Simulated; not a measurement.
```yaml
crystal:
  lattice:
    - [4.52788, 0.00000, 0.00000]
    - [0.00000, 4.52788, 0.00000]
    - [0.00000, 0.00000, 4.52788]
  atoms:
    - { symbol: Zr, position: [0.00000, 0.00000, 0.00000] }
    - { symbol: Zr, position: [0.50000, 0.50000, 0.00000] }
    - { symbol: Zr, position: [0.50000, 0.00000, 0.50000] }
    - { symbol: Zr, position: [0.00000, 0.50000, 0.50000] }
```

Space group Fm-3m; set up as Zr, fcc; a generated structure, not necessarily the stable one.

Method: DFT, HSE06, plane waves (420 eV) with PAW, scalar-relativistic.

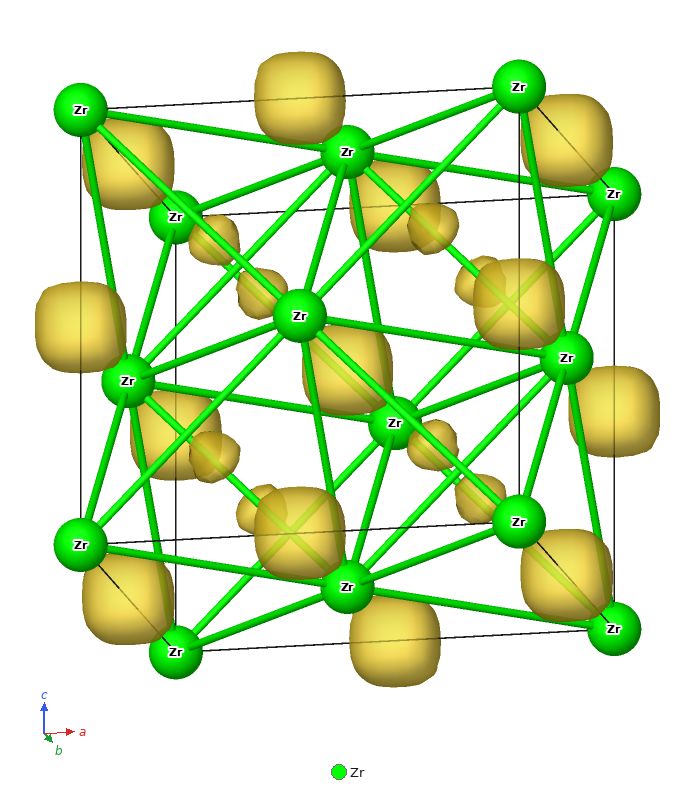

Zr. Isosurface of the electron localisation function at 0.65 (yellow), seen at an oblique angle. Only the valence region is drawn (cores and ρ < 0.01 e/Å³ removed). Sticks mark near contacts.

Question: Describe the localisation domains.

Answer: The surface consists of twelve pockets between the atoms, centred on no nucleus (multi-centre or interstitial), counted in one cell of 4 atoms. Regions shared between cells count once. There are no localised bonds or lone pairs at this value. Along the contacts the grid gives the following. Zr–Zr (3.20 Å): the ELF is about 0.25 at the midpoint: no localised pair shows between them.

Question: Metal or insulator at this level of theory?

Answer: It has no gap at the Fermi level in this calculation.

Cost: the run behind this took 3.6 s of wall time on 4 threads of Intel Xeon Platinum 8488C (Sapphire Rapids), with a peak memory of 0.74 GiB. Command: `dft run input.yaml --threads 4 --pin off --max-ram 8192MiB --backend cpu --events-out ev --progress --plain --runs-dir out`. The host was shared, and the program was a development build.
